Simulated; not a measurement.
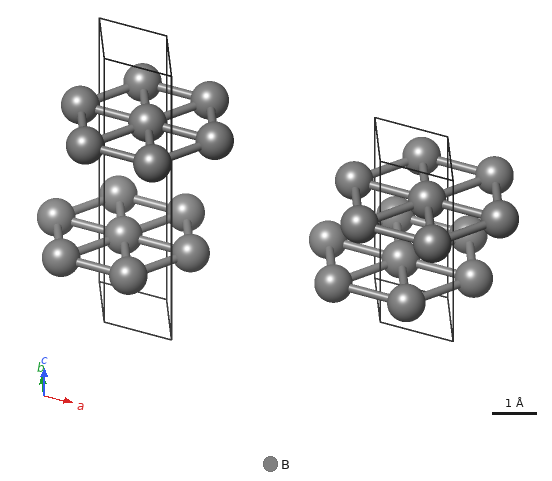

Two geometries of a crystal of B (built on the hcp_194 type), drawn at one scale. One is the start of a relaxation, the other its converged end. A ball-and-stick model of the cell of the calculation, seen from a free direction.

All numbers below come from DFT PBEsol, scalar-relativistic, plane waves, PAW. Settings: plane-wave cutoff 420 eV; k-point mesh 33 × 33 × 14; occupations gaussian; smearing width 0.1 eV; no spin polarisation; cell and atoms relaxed; force threshold 0.01 eV/Å; at most 80 steps.

**Which of the two is the end point?**

The left one is the relaxed one. Case: hcp type (P6_3/mmc, No. 194). Over 20 accepted moves (25 points after the start) the energy falls by 446 meV per atom. All forces vanish by symmetry, so only the cell relaxes. The pressure goes from −1.70 to −0.01 GPa. The line search rejected the trial step at point 20 of the run, counted from 0. The SCF was repeated 4 times at an unchanged geometry on a basis and grid sized afresh for the cell, which shifted the energy by 53.0 meV per atom at most. The atoms keep their places relative to the cell (all moves are under 0.005 Å). The drawn cell changes as follows: a = b 1.849 → 1.707 Å (−7.6 %), c 4.353 → 7.137 Å (+64.0 %); the volume changes by +39.8 %. Some distances before and after: B–B 1.849 → 1.707 Å. The space group stays P6_3/mmc (No. 194). The run took about 2.9 core-minutes on a shared host.
